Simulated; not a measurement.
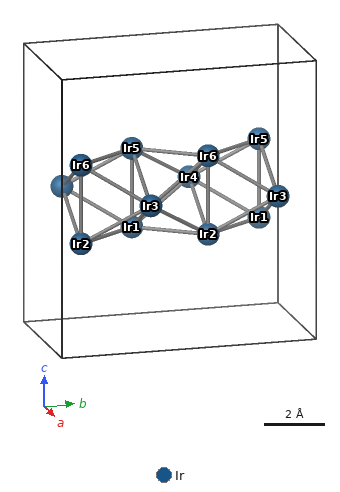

The input geometry (ball-and-stick view of the 1 × 2 repeat of the cell, with the vacuum cut short, seen slightly off an axis; atoms are numbered from 1 in the order of the input). An atom can appear more than once, as a periodic image. Near neighbours in the periodic cell (some may lie outside the picture): Ir has 7 Ir at 2.73 to 2.75 Å; Ir has 10 Ir at 2.73 to 2.75 Å.

# Ir: single-point calculation (part 1 of 2)

The run: single-point calculation of Ir (slab, 6 atoms in the cell). Method and program: DFT, PBE, all-electron LAPW, scalar-relativistic, no spin polarisation.

Figures and captions count atoms from 1; the log counts them from 0 in places.

**Input**
```yaml
crystal:
  lattice:
    - [4.7608545807, 0.0, 0.0]
    - [0.0, 4.4541505768, 0.0]
    - [0.0, 0.0, 18.7487]
  atoms:
    - { symbol: Ir, position: [0.333333333, 0.75, 0.4266967663] }
    - { symbol: Ir, position: [0.666666667, 0.25, 0.4266967663] }
    - { symbol: Ir, position: [0.833333333, 0.75, 0.5] }
    - { symbol: Ir, position: [0.166666667, 0.25, 0.5] }
    - { symbol: Ir, position: [0.333333333, 0.75, 0.5733032337] }
    - { symbol: Ir, position: [0.666666667, 0.25, 0.5733032337] }
kpoints:
  mp_grid: { grid: [7, 8, 1] }
scf:
  occupations: { method: fermi_dirac, width: 0.08 }
hamiltonian:
  xc: pbe
  pseudopotentials: { kind: all_electron, lapw: { basis_error: 0.001 } }
output:
  forces: true
  stress: true
  eigenvalues: true
  populations: true
  dos: { projected: true, de: 0.2, e_range: [-14, 8] }
efield:
  axis: 3
  amplitude: 0
  dipole_correction: true
```

Launched with:
```bash
dft run input.yaml --threads 2 --pin off --max-ram 4096MiB --backend cpu --events-out ev --progress --plain --runs-dir out
```

**Output**
```
Ir: projections on atomic orbitals take those of the free atom 1s2 2s2 2p6 3s2 3p6 3d10 4s2 4p6 4d10 4f14 5s2 5p6 5d7 6s2, of charge +0.00 (hamiltonian.pseudopotentials.projection_atoms)
LAPW: plane waves up to 8.540 Å⁻¹, error target 1.0e-3 eV per atom; small_component_spin mean_spin; Ir in spheres of 1.367 Å, 41 of its electrons in bands, Dirac shells [] (how accurate: hamiltonian.pseudopotentials.lapw.basis_error, Limitations)
Engine: dft, x86_64-unknown-linux-gnu
Pseudopotentials: kind: all_electron
Pseudopotential: Ir, LAPW, valence charge 41, lapw/all_electron/scalar/gaussian/Ir, Koelling and Harmon's equation, gaussian nucleus
Functional definition: PBE
  parameter kappa = 0.804
  parameter beta = 0.06672455060314922
  exchange = pbe_x(kappa = kappa, mu = beta*pi^2/3)
  correlation = pbe_c(beta = beta)
Crystal: 6 atoms, lattice volume = 397.577 Å³
Basis set: ecut = 277.8961705738405 eV, 4167 PW (Γ), exchange–correlation at level 2
Bands: 148, of which v1, the nominal top of the filled ones, is band 123 counted from 1 (122 counted from 0)
Symmetry: 4 space group operations
k-points: 20 of 56
Non-local potential: Ir, projectors of the file, none
Initial density: superposition of atomic densities (neutral atoms: chi_scale 0, normalization atom)
Initial wavefunctions: plane waves of lowest kinetic energy (no species holds an atomic orbital)
Functional: x = pbe(κ = 0.804, μ = 0.2195149727645171), c = pbe(β = 0.06672455060314922)
iter 1 solved again at ethr=2.15e-3 eV; its pass at ethr=1.00e-1 eV (dr2=5.29e0 eV) is discarded
SCF iter   1: F=—  HF=-2910148.506772 eV  |F-HF|=—  |Δ(HF+E_count)|=         —  Δρ=1.71e-2  dr2=5.29e0  ethr=2.15e-3  p=0.000 e·Å  D=1.46e-14 V/Å  ΔV_dip=-0.00 eV  dr2_dipole=4.50e-25  V_vac-E_F(+/−)=6.50/6.50 eV  ⟨swp⟩=2.1  Hψ=17802  notcnv=0
efield: sawtooth ramp at fractional position 0.9500 (placed from the atoms, in the widest stretch of the axis that holds none; the zero of the levels goes with the place), width 0.1000; the density the first Hamiltonian is built on has a dipole p = 0.000 e·Å; the dipole correction subtracts the counter field D = 9.99e-14 V/Å, which shifts the + side's vacuum level by -0.00 eV against the − side's; the planar-averaged density in the ramp window peaks in size at 1.6e-7 e/Å³
preconditioner: auto → LDOS  [metal: Δε(μ)=0.017 eV  Ē_g=9.084 eV  σ=0.080 eV  W_gap=0.05  n_scr=102 (ndim 8)  ℏωp=13.7 eV  f_vac=0.700  D(μ)=11.04/eV (n_scr^D=84)  β→1.0]
SCF iter   2: F=—  HF=-2910148.544326 eV  |F-HF|=—  |Δ(HF+E_count)|=   3.76e-2  Δρ=2.01e-2  dr2=4.57e0  ethr=2.15e-3  p=0.000 e·Å  D=2.19e-9 V/Å  ΔV_dip=-0.00 eV  dr2_dipole=3.26e-15  V_vac-E_F(+/−)=5.10/5.10 eV  ⟨swp⟩=3.0  Hψ=9912  notcnv=0
iter 3 solved again at ethr=2.04e-5 eV; its pass at ethr=1.86e-3 eV (dr2=5.02e-2 eV) is discarded
SCF iter   3: F=—  HF=-2910147.276505 eV  |F-HF|=—  |Δ(HF+E_count)|=    1.27e0  Δρ=3.24e-3  dr2=5.02e-2  ethr=2.04e-5  p=-0.000 e·Å  D=-5.76e-9 V/Å  ΔV_dip=0.00 eV  dr2_dipole=1.85e-14  V_vac-E_F(+/−)=5.50/5.50 eV  ⟨swp⟩=2.0  Hψ=14623  notcnv=0
SCF iter   4: F=—  HF=-2910147.278261 eV  |F-HF|=—  |Δ(HF+E_count)|=         —  Δρ=9.10e-4  dr2=9.67e-3  ethr=2.04e-5  p=-0.000 e·Å  D=-1.75e-9 V/Å  ΔV_dip=0.00 eV  dr2_dipole=4.11e-16  V_vac-E_F(+/−)=5.30/5.30 eV  ⟨swp⟩=3.0  Hψ=9048  notcnv=0
the basis was enlarged: its passes take 2.6 MiB over the memory plan, 2 of 2 planned eigensolver slots
SCF iter   5: F=—  HF=-2910147.277946 eV  |F-HF|=—  |Δ(HF+E_count)|=   3.14e-4  Δρ=4.61e-4  dr2=2.30e-3  ethr=3.93e-6  p=-0.000 e·Å  D=-1.65e-9 V/Å  ΔV_dip=0.00 eV  dr2_dipole=2.91e-17  V_vac-E_F(+/−)=5.18/5.18 eV  ⟨swp⟩=3.0  Hψ=9229  notcnv=0
SCF iter   6: F=—  HF=-2910147.277163 eV  |F-HF|=—  |Δ(HF+E_count)|=   7.83e-4  Δρ=1.60e-4  dr2=2.14e-4  ethr=9.34e-7  p=-0.000 e·Å  D=-5.73e-10 V/Å  ΔV_dip=0.00 eV  dr2_dipole=1.63e-17  V_vac-E_F(+/−)=5.14/5.14 eV  ⟨swp⟩=3.0  Hψ=8723  notcnv=0
SCF iter   7: F=—  HF=-2910147.277165 eV  |F-HF|=—  |Δ(HF+E_count)|=   1.22e-6  Δρ=4.93e-5  dr2=1.81e-5  ethr=8.68e-8  p=-0.000 e·Å  D=-1.99e-10 V/Å  ΔV_dip=0.00 eV  dr2_dipole=1.97e-17  V_vac-E_F(+/−)=5.13/5.13 eV  ⟨swp⟩=3.0  Hψ=9002  notcnv=0
SCF iter   8: F=—  HF=-2910147.277178 eV  |F-HF|=—  |Δ(HF+E_count)|=   1.36e-5  Δρ=1.63e-5  dr2=1.72e-6  ethr=7.38e-9  p=-0.000 e·Å  D=-3.86e-11 V/Å  ΔV_dip=0.00 eV  dr2_dipole=1.58e-18  V_vac-E_F(+/−)=5.12/5.12 eV  ⟨swp⟩=3.0  Hψ=9257  notcnv=0
SCF iter   9: F=—  HF=-2910147.277179 eV  |F-HF|=—  |Δ(HF+E_count)|=   3.61e-7  Δρ=6.85e-6  dr2=2.24e-7  ethr=6.97e-10  p=-0.000 e·Å  D=-3.52e-11 V/Å  ΔV_dip=0.00 eV  dr2_dipole=5.66e-19  V_vac-E_F(+/−)=5.12/5.12 eV  ⟨swp⟩=3.0  Hψ=9152  notcnv=0
SCF iter  10: F=-2910147.277179 eV  HF=-2910147.277179 eV  |F-HF|=5.17e-8  |Δ(HF+E_count)|=   3.38e-7  Δρ=2.50e-6  dr2=4.05e-8  ethr=9.10e-11  p=-0.000 e·Å  D=-1.44e-11 V/Å  ΔV_dip=0.00 eV  dr2_dipole=5.62e-20  V_vac-E_F(+/−)=5.12/5.12 eV  ⟨swp⟩=3.0  Hψ=8878  notcnv=0
SCF 1 converged in 10 iterations: F = -2910147.277179 eV  dr2 = 4.05e-8
```

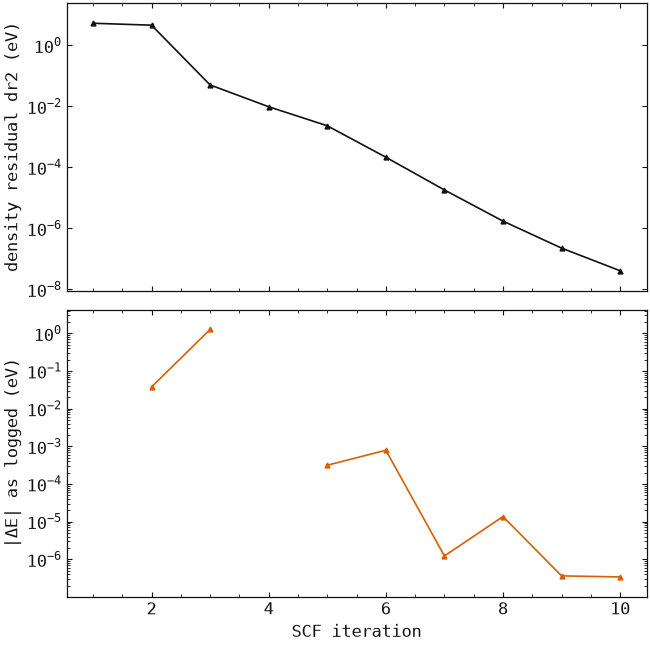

Convergence of the self-consistent field: density residual dr2 and size of the energy change against the SCF iteration. The residual falls at every step.

```
SCF converged after 10 iterations
Free energy (F): -2910147.277179 eV
Harris-Foulkes:  -2910147.277179 eV  (|F-HF|=5.17e-8)
Internal energy: -2910147.019658 eV  (E = F + TS)
E sigma→0 (E₀):  -2910147.148418 eV
Entropy (-TS):   -0.257521 eV (-42.920 meV/atom)
Fermi energy:    2.758775 eV
Dipole field:    D = -0.000000 V/Å  (p = -0.000000 e·Å, saw-weighted, corrected)
Work function:   Φ+ = 5.1185 eV   Φ− = 5.1185 eV
Levels:          The Fermi level and band energies are counted from a zero that moves with the ramp; work functions are not
--- Per-component energies (eV) ---
  E_band       = -24181.789525
  E_kinetic    = 3292900.886904
  E_xc         = -56835.784688
  E_efield     = 0.000000  (sawtooth field / dipole correction)
  E_electrostatic = -6146212.121875  (all electrons and nuclei)
  E_smearing   = -0.257521  (= −TS)
  E_closure    = 0.000000  (closes the sum)
  E_atoms      = -2910100.459262  (free atoms, spherical and without spin; not in F)
  Σ components = -2910147.277179   (vs F -2910147.277179, Δ=0.00e0)
  Basis errors (estimates in eV, not in F): energy 3.8e-4 per atom: plane waves 3.5e-4 (2.0e-4 summed), levels above the bands 1.3e-54, relativity 9.1e-8, radial functions 3.2e-5, core shells 3.1e-7; eigenvalues (radial functions only) 5.6e-7; not estimated: angular momenta, meshes, grids; target (lapw.basis_error) 1.0e-3; muffin-tin radii Ir 1.367 Å
--- Forces (eV/Å), atoms counted from 1 ---
  atom   1  Ir     0.66115517     0.00000000     1.72097665
  atom   2  Ir    -0.66115517     0.00000000     1.72097665
  atom   3  Ir     0.92530101     0.00000000    -0.00000000
  atom   4  Ir    -0.92530101     0.00000000    -0.00000000
  atom   5  Ir     0.66115517     0.00000000    -1.72097665
  atom   6  Ir    -0.66115517     0.00000000    -1.72097665
  max |Σ_I F_I| component: 2.20e-10 eV/Å
--- Stress (GPa, compression-positive) ---
       -6.825584       0.000000       0.000000
        0.000000      -5.583469       0.000000
        0.000000       0.000000      -3.811889
  P = ⅓ Tr σ = -5.4070 GPa (-54.070 kbar)
--- Band table (eV; the first three rows and the last of 20) ---
  k-point 0: bands = ["-282.5908", "-282.5908", "-282.5867", "-282.5867", "-282.5353", "-282.5353", "-282.5243", "-282.5243", "-282.4725", "-282.4725", "-281.8767", "-281.8767", "-281.8767", "-281.8767", "-281.8702", "-281.8702", "-281.8702", "-281.8702", "-281.8277", "-281.8277", "-281.8277", "-281.8277", "-281.7875", "-281.7875", "-281.7875", "-281.7875", "-281.7822", "-281.7822", "-281.7822", "-281.7822", "-89.7912", "-89.7703", "-89.1063", "-89.0982", "-89.0876", "-89.0785", "-54.2721", "-54.2714", "-54.2694", "-54.2688", "-54.2247", "-54.2243", "-54.2221", "-54.2207", "-54.1682", "-54.1675", "-54.1587", "-54.1569", "-54.1387", "-54.1376", "-53.5586", "-53.5583", "-53.5554", "-53.5552", "-53.5544", "-53.5543", "-53.5526", "-53.5525", "-53.4915", "-53.4906", "-53.4899", "-53.4890", "-53.4884", "-53.4876", "-53.4864", "-53.4857", "-53.4747", "-53.4746", "-53.4734", "-53.4733", "-53.4581", "-53.4576", "-53.4576", "-53.4570", "-53.4505", "-53.4499", "-53.4492", "-53.4487", "-46.8776", "-46.8333", "-46.7301", "-46.6176", "-46.4349", "-46.3804", "-46.1089", "-46.0831", "-46.0778", "-46.0287", "-46.0083", "-45.9401", "-45.9379", "-45.8706", "-45.8634", "-45.8574", "-45.8110", "-45.7770", "-5.7287", "-3.2673", "-2.7952", "-2.2311", "-2.0977", "-1.9361", "-1.8165", "-1.4560", "-1.2428", "-1.0764", "-1.0010", "-0.4209", "0.0934", "0.1205", "0.3465", "0.5021", "0.5588", "0.8744", "1.0801", "1.1605", "1.4323", "1.5404", "2.0985", "2.2155", "2.2581", "2.3173", "2.5825", "2.7763", "2.9846", "3.1233", "3.7574", "4.0790", "4.4892", "5.2173", "6.5513", "7.2296", "7.4639", "7.6141", "7.7887", "9.1433", "9.2152", "9.7192", "9.7470", "10.7395", "11.5695", "11.5982", "11.8446", "12.0594", "12.2834", "12.6425", "13.4143", "13.9249"]
  k-point 1: bands = ["-282.5908", "-282.5908", "-282.5867", "-282.5867", "-282.5353", "-282.5353", "-282.5243", "-282.5243", "-282.4725", "-282.4725", "-281.8767", "-281.8767", "-281.8767", "-281.8767", "-281.8702", "-281.8702", "-281.8702", "-281.8702", "-281.8277", "-281.8277", "-281.8277", "-281.8277", "-281.7875", "-281.7875", "-281.7875", "-281.7875", "-281.7822", "-281.7822", "-281.7822", "-281.7822", "-89.7904", "-89.7711", "-89.1056", "-89.0974", "-89.0883", "-89.0792", "-54.2721", "-54.2712", "-54.2696", "-54.2688", "-54.2247", "-54.2243", "-54.2220", "-54.2208", "-54.1681", "-54.1675", "-54.1586", "-54.1569", "-54.1387", "-54.1376", "-53.5585", "-53.5582", "-53.5555", "-53.5553", "-53.5543", "-53.5542", "-53.5527", "-53.5526", "-53.4914", "-53.4906", "-53.4899", "-53.4890", "-53.4884", "-53.4877", "-53.4864", "-53.4857", "-53.4747", "-53.4746", "-53.4734", "-53.4733", "-53.4581", "-53.4576", "-53.4576", "-53.4570", "-53.4504", "-53.4499", "-53.4493", "-53.4488", "-46.8745", "-46.8395", "-46.7270", "-46.6171", "-46.4345", "-46.3893", "-46.0977", "-46.0810", "-46.0756", "-46.0373", "-46.0032", "-45.9446", "-45.9390", "-45.8657", "-45.8628", "-45.8611", "-45.8099", "-45.7780", "-5.5730", "-3.2932", "-2.7738", "-2.1960", "-2.0243", "-1.9137", "-1.7502", "-1.5583", "-1.1841", "-1.1244", "-0.9254", "-0.6257", "0.0271", "0.2041", "0.3488", "0.4025", "0.4606", "0.6126", "1.1761", "1.3379", "1.5549", "1.5578", "2.0550", "2.1248", "2.3219", "2.6255", "2.7486", "2.7502", "2.9799", "3.1303", "3.5303", "3.7184", "4.4266", "4.6892", "6.4861", "7.3091", "7.5725", "7.5926", "7.9048", "9.2549", "9.4148", "9.7954", "9.9724", "10.4119", "11.1520", "11.7367", "12.0837", "12.2351", "12.7618", "12.9928", "13.0193", "13.2637"]
```

Time and hardware: the run behind this (6 atoms in its input) took 2.8 min of wall time on 2 threads of Intel Xeon 6975P-C (Granite Rapids), with a peak memory of 1.8 GiB. The host was shared with other jobs. The program was a development build.
